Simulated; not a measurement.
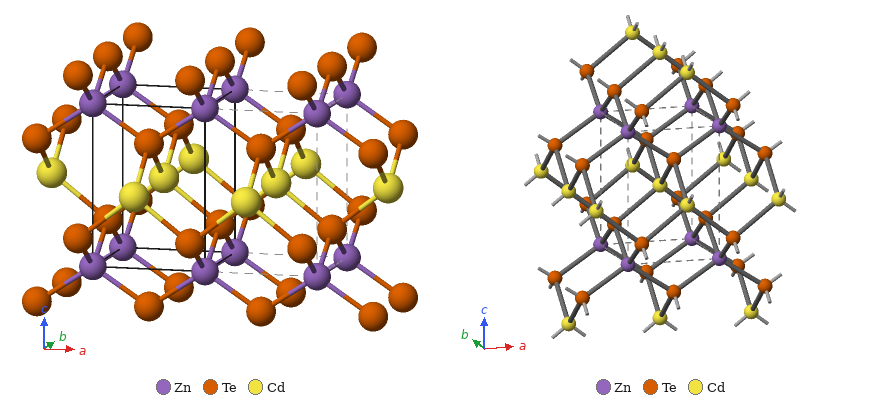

Left: the structure. Right: its underlying net. Nodes are coloured by element. Short stubs are edges that leave the cut-out.

ZnCdTe₂ (space group P-4m2, No. 115): coordinates from a relaxation with DFT, PBE, plane waves, PAW; the starting structure was generated, so it need not be a known form of this composition.

Bonds are taken as Cd–Te below 3.2 Å and Te–Zn below 3 Å. The graph is simplified in the usual way: terminal and isolated atoms are pruned, two-connected atoms become edges.

The result is a uninodal 4-connected, three-periodic net: Zn, Te and Cd are 4-connected nodes. It is the dia net, known from diamond, zinc blende and cristobalite. It is a single net, without interpenetration.

```tsv
node	links	point symbol	coordination sequence
Zn, Te and Cd	4	6⁶	4 12 24 42
```

The PBE relaxation behind this (4 atoms in its input) took 30 s (wall time) on 2 threads of Arm Neoverse V2. The host was shared, so the time is rough. The program was a development build.
